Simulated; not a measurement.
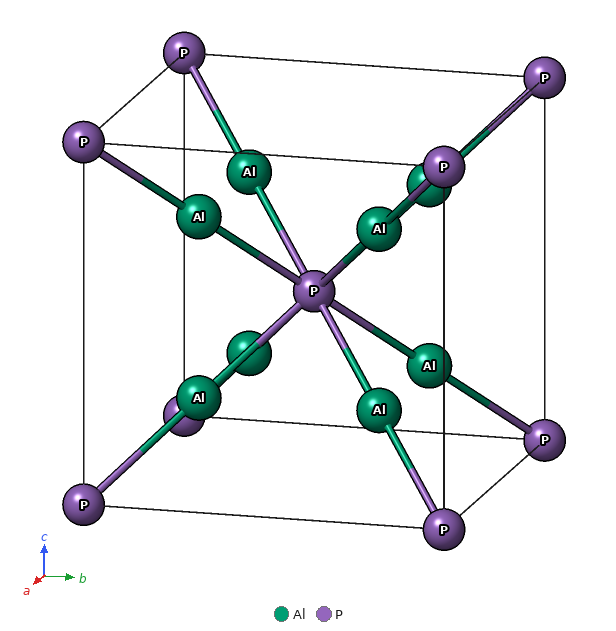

The image is a ball-and-stick drawing of a crystal, viewed slightly off an axis. Lines trace the edges of the conventional unit cell. Cell: a = 5.79 Å, b = 5.79 Å, c = 5.79 Å, α = 90.00°, β = 90.00°, γ = 90.00°.

The structure comes from a structure type filled with these elements by a generator (whether the compound takes this form wasn't checked). Earlier steps of the study may have refined or changed the cell and positions. It went into a calculation with the program.

Characterise what is shown.

The formula is Al$_{4}$P. The symmetry is that of Im-3m (No. 229), on a body-centred cubic lattice. Atoms per cell: 10 (8 Al, 2 P). Al sits among two P in a linear arrangement at about 2.5 Å. The P atoms are each bonded to eight Al in a cubic arrangement at about 2.5 Å. The bonds build a three-dimensional framework.

Method used: DFT PBE, scalar-relativistic, plane waves, PAW. It ran with a 420 eV plane-wave basis, k-points about 0.15 Å⁻¹ apart, Gaussian smearing of 0.1 eV, no spin polarisation.

What does the calculation say: metal or gapped?

No gap: in this calculation bands cross the Fermi level.

What net charge does each kind of atom have (Bader)?

Al +0.73 e; P -2.92 e.

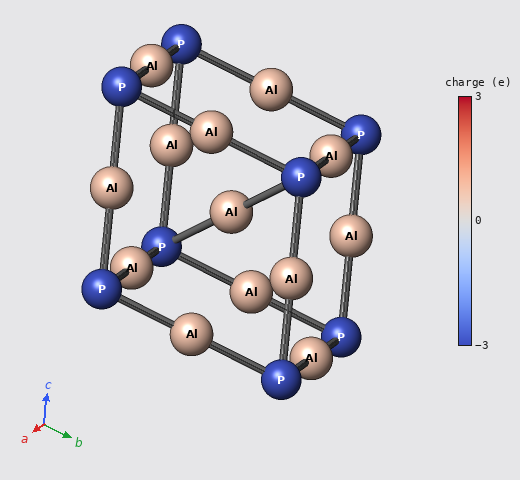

The atoms coloured by those charges. The run's cell of 5 atoms is drawn, so axes and origin can differ from the first picture.

Do the forces and the stress vanish for this geometry?

Yes. All forces vanish to within 0.01 eV/Å. The pressure is 0.0 GPa, close to zero.

The PBE single point behind this (5 atoms in its input) took 75 s (wall time) on one thread of Arm Neoverse V2, with a peak memory of 0.37 GiB. Launch command: `dft run input.yaml --threads 1 --pin off --max-ram 2560MiB --backend cpu --events-out ev --progress --plain --runs-dir out`. The host was shared, and the program was a development build.
